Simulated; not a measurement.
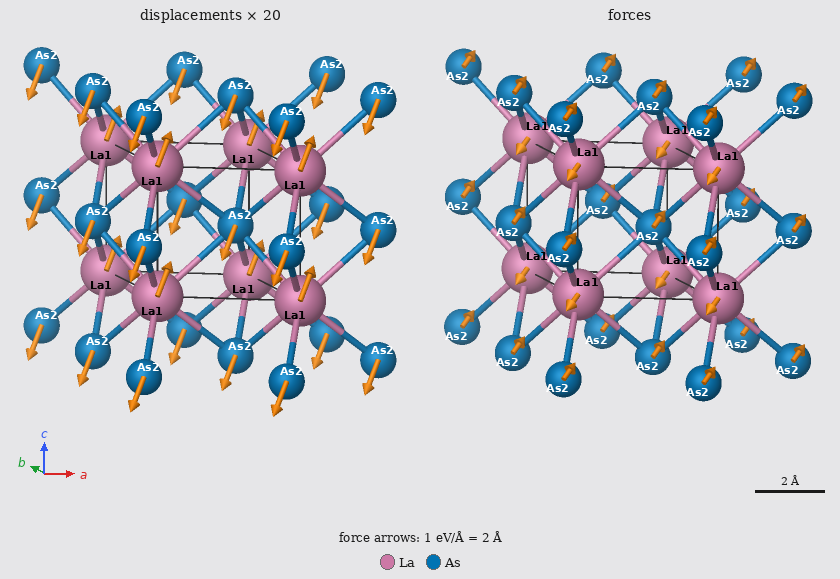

Left: crystalline LaAs (built on the WC type), with orange arrows for the displacements applied to it (without the part that the change of the cell carries along). Right: the displaced structure with the computed forces. Besides, the cell is strained by +0.4 % along [1 2 2], −0.3 % roughly along [0 1 −1], −2.2 % along [3 1 −1] (volume −2.0 %). Style: ball-and-stick. Shown: the cell of the calculation, slightly off an axis.

These are results of an electronic-structure code, DFT r2SCAN, scalar-relativistic, plane waves, PAW, not measurements. Settings: plane-wave cutoff 500 eV; k-point mesh 10 × 10 × 10; occupations gaussian; smearing width 0.05 eV; no spin polarisation.

How do the forces relate to the distortion?

Answer. Atoms are displaced by 0.06 Å relative to the cell: As2 0.06 Å along [−2 −2 −3], La1 0.06 Å along [2 2 3]. No relaxation follows. It costs 14.2 meV per atom. The pressure goes from 0.1 to 1.7 GPa. The principal stresses (compression positive) are 3.1 GPa along [3 1 0], 1.2 GPa roughly along c, 0.7 GPa roughly along [1 3 −1]. The largest forces, 0.35 eV/Å, act on La1 and As2; on La1 it points along [−1 −1 −1]. The forces mostly point back along the displacements (cosine −0.96). The gap on the k-mesh goes from 0.07 to 0.38 eV. Among the bonded contacts that change: As–La 3.118 → 2.996 to 3.240 Å. The space group (tolerance 0.01 Å) goes from P-6m2 (No. 187) to P1 (No. 1).

Wall time of the runs with 2 atoms in the input: r2SCAN fixed-volume relaxation, 21 s; r2SCAN single point, 53 s. They ran on 2 threads of Arm Neoverse V2. Launch command: `dft run input.yaml --threads 2 --pin off --max-ram 2662MiB --backend cpu --events-out ev --progress --plain --runs-dir out`. Each time covers all that its run computed. The hosts were shared with other jobs. The program was a development build.
